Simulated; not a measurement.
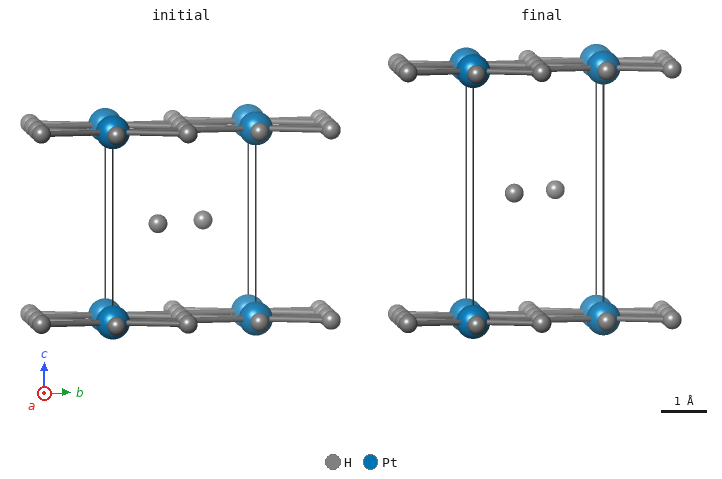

The structure of crystalline H5Pt (a generated structure, set up in P6/mmm) (coarse preliminary run) before (left) and after (right) a relaxation, at one scale.

Style: ball-and-stick. Shown: the cell of the calculation, from a free direction.

These are results of DFT PBE, scalar-relativistic, plane waves, PAW, not measurements. Settings: plane-wave cutoff 420 eV; k-point mesh 6 × 6 × 4; occupations gaussian; smearing width 0.1 eV; no spin polarisation; cell and atoms relaxed; force threshold 0.04 eV/Å; at most 70 steps.

What changed between the two?

The energy falls by 154 meV per atom in 9 accepted moves (11 points after the start). All forces vanish by symmetry, so only the cell relaxes. Pressure: −13.23 GPa at the start and 0.16 GPa at the end. At 2 points the geometry stayed and the basis and grid were re-selected for the new cell (energy shift of 5.9 meV per atom at most each time). No atom moves by more than 0.005 Å relative to the cell. The drawn cell changes as follows: a = b 3.779 → 3.443 Å (−8.9 %), c 4.241 → 5.588 Å (+31.8 %); the volume changes by +9.4 %. Some distances before and after: H–Pt 1.889 → 1.722 Å. The space group stays P6/mmm (No. 191). Cost: 12 s on 1 thread of Arm Neoverse V2, with other jobs on the host, peak memory 0.3 GiB.

Limits of the set-up: the k-point mesh may be coarse for a cell with partly filled bands.
